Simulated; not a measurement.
Take the following structure.

```
Sn S
1.0
     3.62887    0.00000    0.00000
    -1.81444    3.14270    0.00000
     0.00000    0.00000    5.49616
Sn S
1 2
Cartesian
  0.0000 0.0000 0.0000
  1.8144 1.0476 4.0189
  0.0000 2.0951 1.4772
```

**What crystal do these data define?**

Formula: SnS$_{2}$. The lattice is primitive hexagonal and the space group P-3m1 (No. 164). Type of structure: cadmium iodide (CdI₂, 1T) type. Atoms per cell: 3 (1 Sn, 2 S). Around each Sn lie six S in an octahedral arrangement at 2.56 Å. Each S atom is coordinated by three Sn in a trigonal pyramidal arrangement at 2.56 Å. The bonds build SnS2 layers parallel to (001).

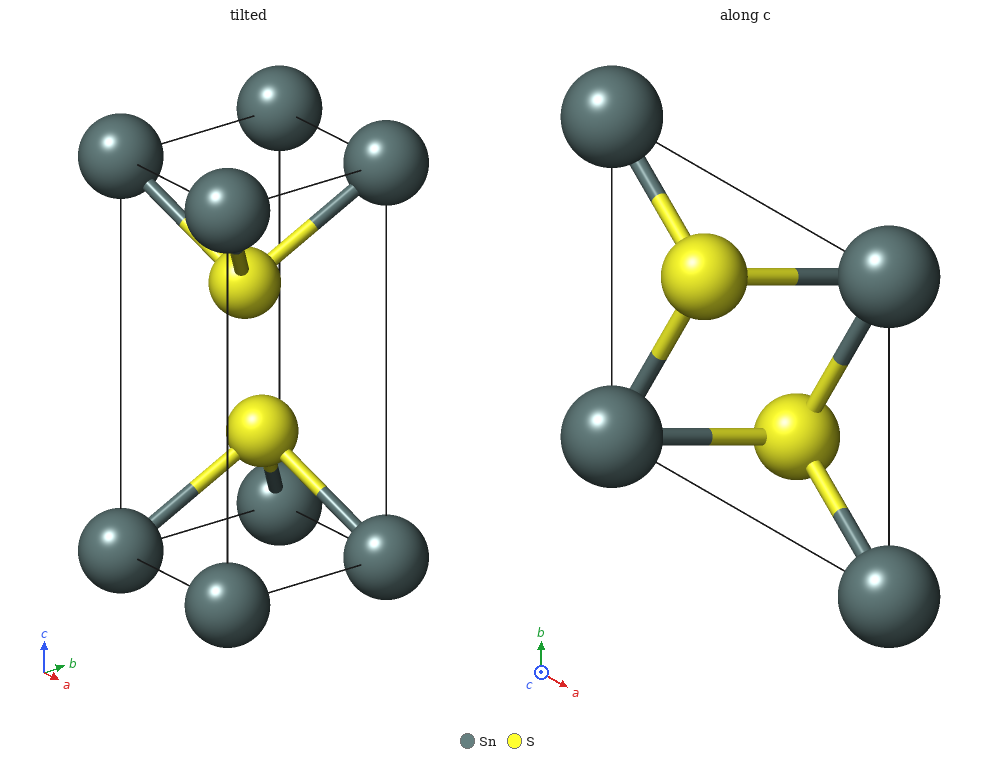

The figure gives a ball-and-stick picture of the atoms, viewed slightly off an axis and along the c axis. Atoms at the boundary of the conventional unit cell (the box) are drawn once for each face, edge or corner they touch. Colours: tin teal, sulfur yellow.

The structure comes from a structure as deposited in the Crystallography Open Database. The cell was then strained or its atoms displaced on purpose. The atoms were relaxed in a fixed cell with DFT, PBE, plane-wave PAW, scalar-relativistic, frozen cores.

At this level of theory the cell isn't at rest (compressed, at 6 GPa), so its distances can differ from those at equilibrium, the more so the softer the solid.

Run time: the run behind this (3 atoms in its input) took 79 s (wall time) on one thread of Intel Xeon at 2.5 GHz (Skylake/Cascade Lake), with a peak memory of 0.49 GiB. Launch command: `dft run input.yaml --threads 1 --pin off --max-ram 3072MiB --backend cpu --events-out ev --progress --plain --runs-dir out`. The host was shared, so the time is rough. The program was a development build.
